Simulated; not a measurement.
## Electronic structure of LaCo₂B₂ in real space

Input file:

```
crystal:
  lattice:
    - [-1.7960222097, 1.7960222097, 5.1393000873]
    - [1.7960222097, -1.7960222097, 5.1393000873]
    - [1.7960222097, 1.7960222097, -5.1393000873]
  atoms:
    - { symbol: La, position: [0.0, 0.0, 0.0] }
    - { symbol: Co, position: [0.75, 0.25, 0.5] }
    - { symbol: Co, position: [0.25, 0.75, 0.5] }
    - { symbol: B, position: [0.3330637528, 0.3330637528, 0.0] }
    - { symbol: B, position: [0.6669362472, 0.6669362472, 0.0] }
basis:
  ecutwfc: 420
kpoints:
  mp_grid: { grid: [12, 12, 12] }
hamiltonian:
  xc: pbe
scf:
  occupations: { method: gaussian, width: 0.05 }
output:
  forces: true
  stress: true
  eigenvalues: true
  write_density: true
  write_potential: true
  elf: true
  volumetric_format: npy
relax:
  adjacent_minimum: "off"
  f_tol: 0.005
  max_steps: 80
  cell: { stress_tol: 0.05 }
```

Run with:

```sh
dft run input.yaml --threads 8 --pin off --max-ram 14336MiB --backend cpu --events-out ev --progress --plain --runs-dir out
```

Below, planes, directions and counts refer to the conventional cell (a = 3.60 Å, b = 3.60 Å, c = 10.27 Å, α = 90.00°, β = 90.00°, γ = 90.00°).

Space group I4/mmm; a generated structure, not necessarily the stable one; computed without spin polarisation.

Theory: DFT PBE, scalar-relativistic, plane waves, PAW.

The density is the valence pseudo-density of a PAW calculation; it isn't the true density close to the nuclei.

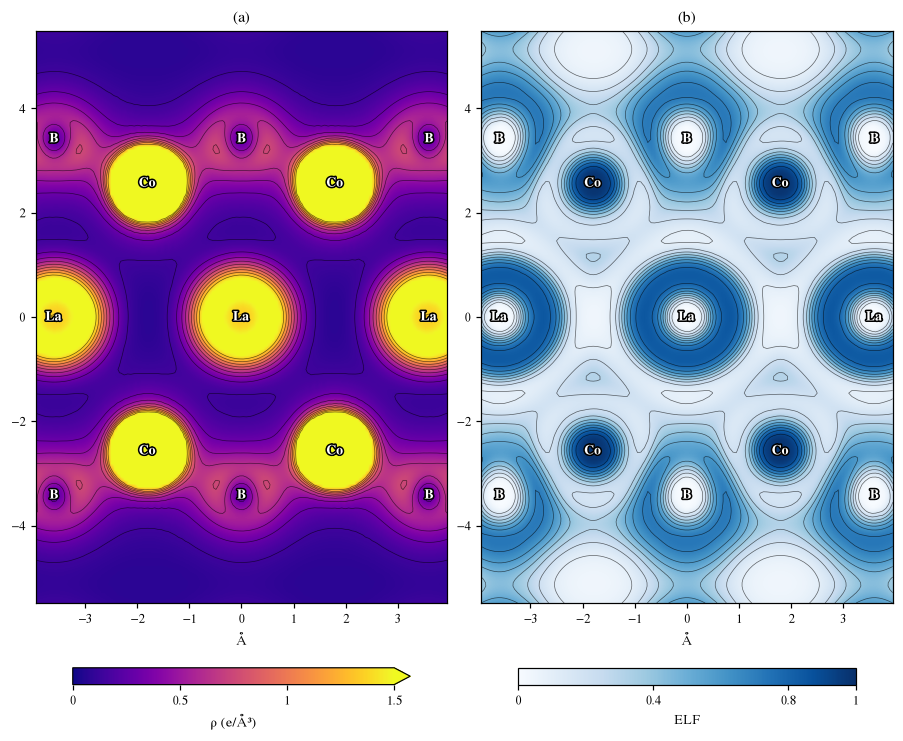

Figure 1. (a) valence electron density; (b) electron localisation function on the (100) plane of the conventional cell.

Q: What do the fields say about this system?

A:
- The plane passes through La, Co and B nuclei.
- Co–B (1.99 Å): ρ at the midpoint is about 0.7 e/Å³; the ELF peaks at about 0.70 in the valence shell of B, 0.7 Å from its nucleus, and is about 0.35 at the midpoint.
- La–Co (3.13 Å): the density is about 0.17 e/Å³ at the midpoint; the ELF is about 0.15 at the midpoint (no localised pair shows between them).
- La–B (3.42 Å): ρ is about 0.13 e/Å³ halfway; the ELF is about 0.10 at the midpoint (no shared electron pair shows on this line).
- Between the atoms the lowest density in this plane is 0.08 e/Å³.
- The features right at La and Co lie inside the PAW spheres, where the map follows smoothed inner orbitals and isn't to be read closely.

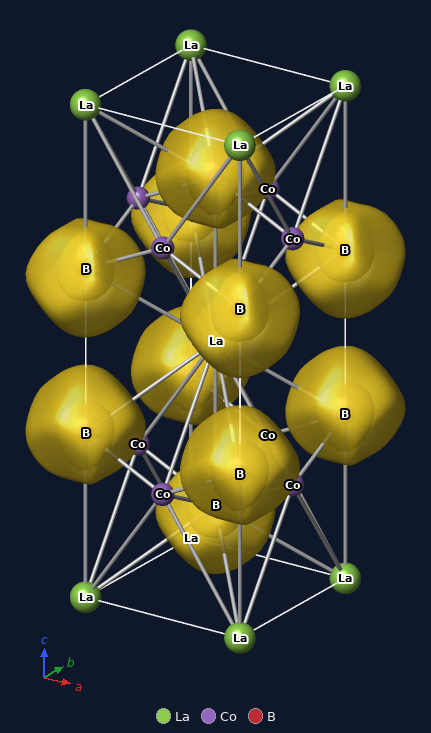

Figure 2. Isosurface of the electron localisation function at 0.55 (yellow), seen at an oblique angle. Only the valence region is drawn (cores and ρ < 0.01 e/Å³ removed). Sticks mark near contacts.

Q: Describe the localisation domains.

A: At this value the surface marks out four regions wrapped around B (the valence shell of each), counted in one cell of 10 atoms. Regions shared between cells count once. Profiles from the grid: La–B (3.07 Å): the ELF peaks at about 0.70 in the valence shell of B, 0.8 Å from its nucleus, and drops to about 0.15 between the two atoms.

Q: Does the calculation make it a metal, or give it a gap?

A: It has no gap at the Fermi level in this calculation.

Run time: the PBE cell relaxation behind this (5 atoms in its input) took 13 s of wall time on 8 threads of Arm Neoverse V2, with a peak memory of 0.7 GiB. The host was shared with other jobs. The program was a development build.
